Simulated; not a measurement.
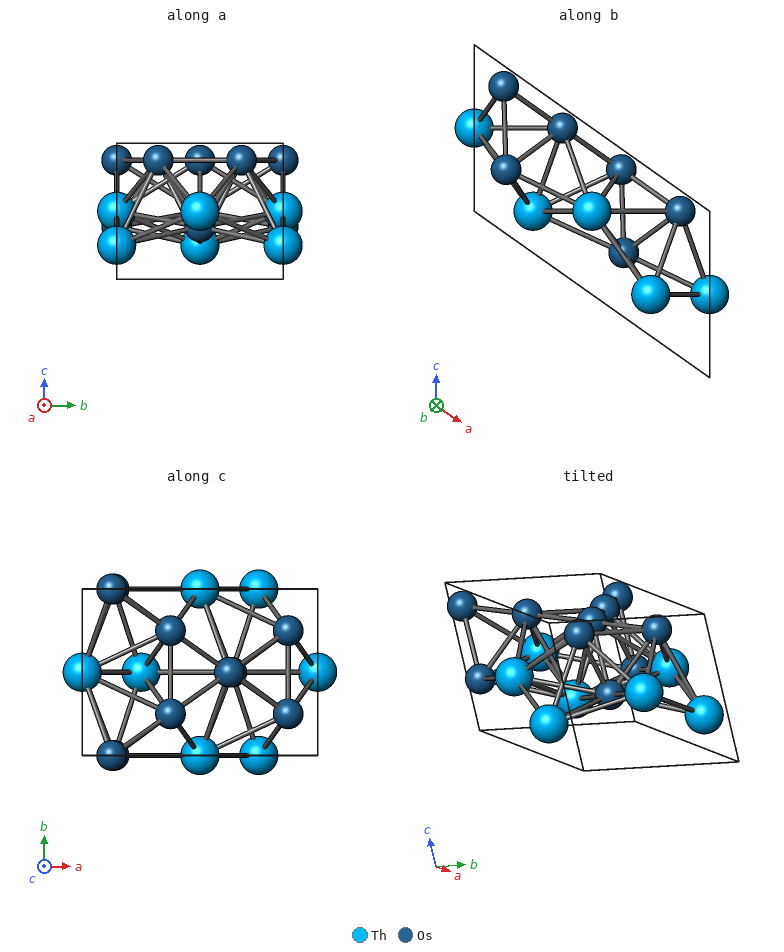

A ball-and-stick rendering, viewed along the a axis, along the b axis, along the c axis and slightly off an axis. Atoms at the boundary of the conventional unit cell (the box) are drawn once for each face, edge or corner they touch.

Lattice parameters: a = 9.4590 Å, b = 5.4611 Å, c = 5.4611 Å, α = 90.000°, β = 125.264°, γ = 90.000°.

**Give the structure in the form of a CIF in P1 with every atom of the cell, with free fractional coordinates to two decimals.**

```cif
data_structure
_symmetry_space_group_name_H-M 'P 1'
_symmetry_Int_Tables_number 1
_cell_length_a 9.4590
_cell_length_b 5.4611
_cell_length_c 5.4611
_cell_angle_alpha 90.000
_cell_angle_beta 125.264
_cell_angle_gamma 90.000
_cell_volume 230.34
loop_
_atom_site_label
_atom_site_type_symbol
_atom_site_fract_x
_atom_site_fract_y
_atom_site_fract_z
_atom_site_occupancy
Th1 Th 0.75 0.00 0.25 1
Th2 Th 0.00 0.50 0.50 1
Os1 Os 0.6250 0.50 0.8750 1
Os2 Os 0.8750 0.75 0.8750 1
Os3 Os 0.8750 0.25 0.8750 1
Os4 Os 0.64 0.50 0.39 1
Th3 Th 0.25 0.50 0.25 1
Th4 Th 0.50 0.00 0.50 1
Os5 Os 0.1250 0.00 0.8750 1
Os6 Os 0.3750 0.25 0.8750 1
Os7 Os 0.3750 0.75 0.8750 1
Os8 Os 0.14 0.00 0.39 1
```

Source of the structure: a structure type known for this compound. The cell was then strained or its atoms displaced on purpose. It went into a calculation with the program.

Run time: the PBE single point behind this (6 atoms in its input) needed 25 s (wall time) on 4 threads of Arm Neoverse V1, with a peak memory of 0.89 GiB. Launch command: `dft run input.yaml --threads 4 --pin off --max-ram 8192MiB --backend cpu --events-out ev --progress --plain --runs-dir out`. The host was shared with other jobs. The program was a development build.
